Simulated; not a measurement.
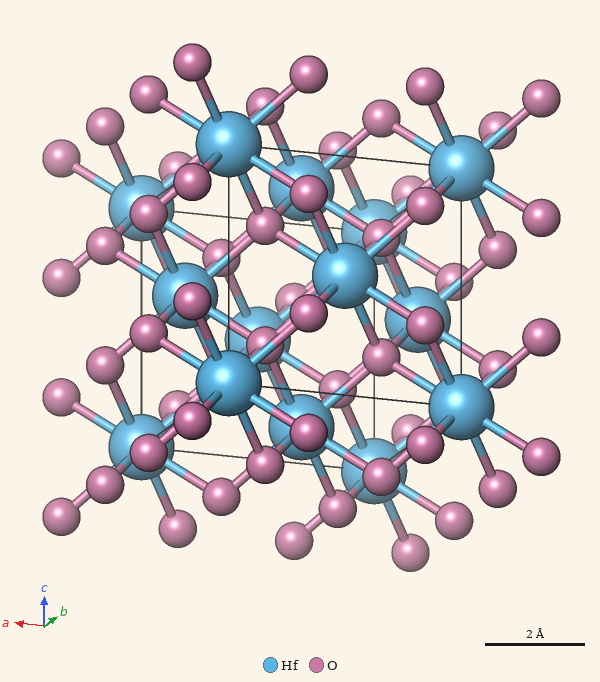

Reference structure: crystalline HfO₂ (built on the fluorite type) at its r2SCAN-relaxed geometry. The picture is a ball-and-stick view of the conventional cell (4 times the calculation's cell), seen from a free direction. Lengths and directions refer to the drawn axes.

These are results of DFT, PBE, plane waves, PAW, not measurements. (plane-wave cutoff 420 eV; k-point mesh 8 × 8 × 8; occupations fermi dirac; smearing width 0.02 eV; no spin polarisation)

Change: All lengths are scaled by +2.0 % (volume +6.1 %). The atoms were relaxed with r2SCAN under that strain, and this is a single point on that geometry.

What does the calculation give for the changed structure?

Among the bonded contacts that change: Hf–O 2.190 → 2.234 Å. The space group stays Fm-3m (No. 225). It costs 6.2 meV per atom. The pressure goes from 6.0 to −8.2 GPa. All forces vanish by symmetry.

The changed structure in the same view:

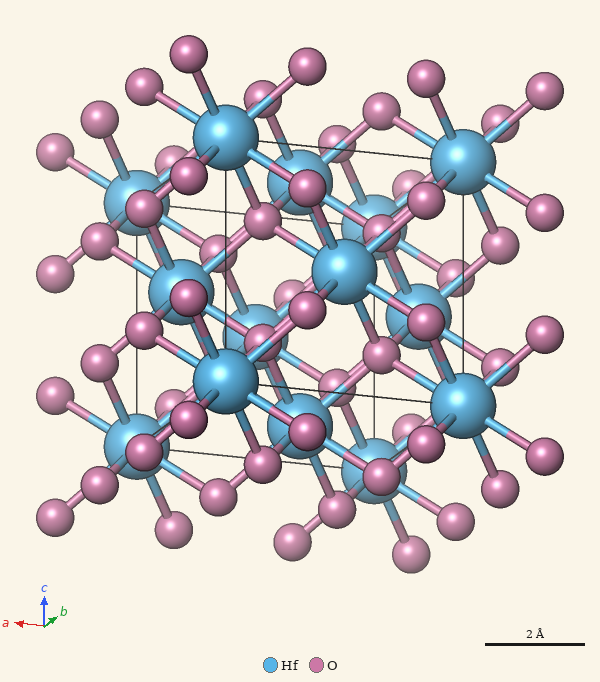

Time and hardware: of two timed runs behind this (PBE single point; inputs of 3 atoms), the shorter took 0.78 s of wall time and the longer 0.84 s, on 2 threads of AMD EPYC 7R13 (Zen 3). The hosts were shared, and the program was a development build.
